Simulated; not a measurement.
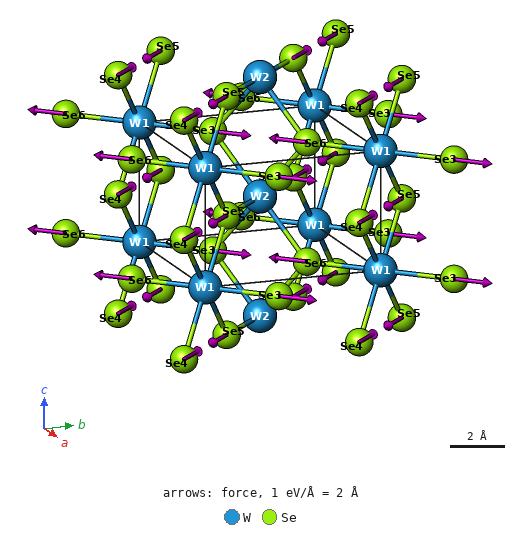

Starting geometry of solid WSe₂ (built on the rutile type) with the computed forces as purple arrows. Style: ball-and-stick. Shown: the cell of the calculation, slightly off an axis.

Level of theory: DFT, PBEsol, plane waves, PAW. (plane-wave cutoff 420 eV; k-point mesh 4 × 4 × 4; occupations fermi dirac; smearing width 0.03 eV; no spin polarisation; cell and atoms relaxed; force threshold 0.01 eV/Å; at most 120 steps)

**Is this structure relaxed? If not, where do the atoms go?**

It isn't relaxed: the largest force vector, on Se atoms, is 0.79 eV/Å. Measured relative to the changing cell, the final displacements run against the starting forces (cosine between the two patterns −1.00). The energy falls by 1733 meV per atom in 8 accepted moves (10 points after the start). The largest force component goes from 0.56 to 0.00065 eV/Å. The pressure goes from −18.93 to −0.01 GPa. The line search rejected the trial step at point 6 of the run, counted from 0. The SCF was repeated once at an unchanged geometry on a basis and grid sized afresh for the cell, which shifted the energy by 0.9 meV per atom at most. The largest moves relative to the cell, 0.17 Å, are those of Se3, Se4, Se5 and Se6. Se4 goes along [1 −1 0]. W stays in place. Cell: a = b 6.988 → 6.128 Å (−12.3 %), c 4.612 → 3.341 Å (−27.6 %). Volume −44.3 %. Among the contacts that change: Se3–Se3 4.612 → 3.341 Å, W1–Se3 3.014 → 2.476 Å, W1–Se4 3.005 → 2.498 Å. Among the angles between lasting bonds that change: Se4–W1–Se5 79.8° → 96.1°, Se4–W1–Se4 100.2° → 83.9°, W2–Se3–W2 100.2° → 83.9°. The space group stays P4_2/mnm (No. 136). Cost: 39 s on 2 threads of AMD EPYC 7R13 Processor (Zen 3) (shared host), peak memory 0.74 GiB.
